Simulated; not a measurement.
**Geometry relaxation, with input and output: ScS**

ScS (2 atoms in the cell), set up with DFT, PBE, plane waves, PAW.

The structure was built on a prototype by a generator; it need not be a known phase.

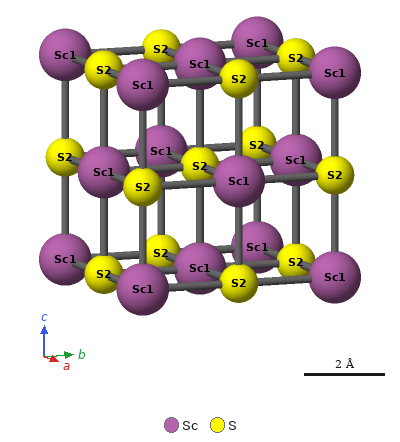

Fig. 1: The starting structure (ball-and-stick view of the cell 4 times as large as that of the calculation, set on its symmetry axes, seen slightly off an axis; atoms are numbered from 1 in the order of the input).

Input file
```yaml
crystal:
  lattice:
    - [0.0, 2.6079117394, 2.6079117394]
    - [2.6079117394, 0.0, 2.6079117394]
    - [2.6079117394, 2.6079117394, 0.0]
  atoms:
    - { symbol: Sc, position: [0.0, 0.0, 0.0] }
    - { symbol: S, position: [0.5, 0.5, 0.5] }
basis:
  ecutwfc: 420
kpoints:
  mp_grid: { grid: [18, 18, 18] }
hamiltonian:
  xc: pbe
scf:
  occupations: { method: fixed }
  max_iter: 80
output:
  forces: true
  eigenvalues: true
  stress: true
relax:
  adjacent_minimum: "off"
  f_tol: 0.01
  max_steps: 80
  cell: { stress_tol: 0.05 }
```

Run as:
```bash
dft run input.yaml --threads 1 --pin off --max-ram 2560MiB --backend cpu --events-out ev --progress --plain --runs-dir out
```

What the program printed
```
Error: inconsistent input (scf.occupations.method, magnetization): a σ = 0 step fill (method: fixed, or a smearing width below the step floor) cannot realise an odd electron count (17) without a locked total moment — the per-k integer fill puts the same N_el/2 bands in each spin channel; set magnetization.spin_polarized: true with magnetization.spin_locking.lock_magnetization: hard and an odd magnetization.initial_magnetization (the unpaired electron then fills one channel), or use a smearing method with a finite width, such as fermi_dirac
```

Outcome

```json
{"quantity": "outcome", "value": "refused by the program"}
{"quantity": "space group (tolerance 0.01 Å)", "value": "Fm-3m (225)"}
{"quantity": "hardware", "value": "1 thread of Arm Neoverse V1, 112 GiB of memory available, shared host"}
```

The input was spoiled on purpose: fixed occupations whatever the gap (`scf.occupations`). Fixed occupations are valid only where a gap stays open. The program refused the input: “inconsistent input (scf.occupations.method, magnetization): a σ = 0 step fill (method: fixed, or a smearing width below the step floor) cannot realise an odd electron count (17) without a locked total moment — the per-k integer fill puts the same N_el/2 bands in each spin channel …”

Run time: the run behind this (2 atoms in its input) lasted 0.06 s of wall time on one thread of Arm Neoverse V1. The machine was shared, so the time is rough. The program was a development build.
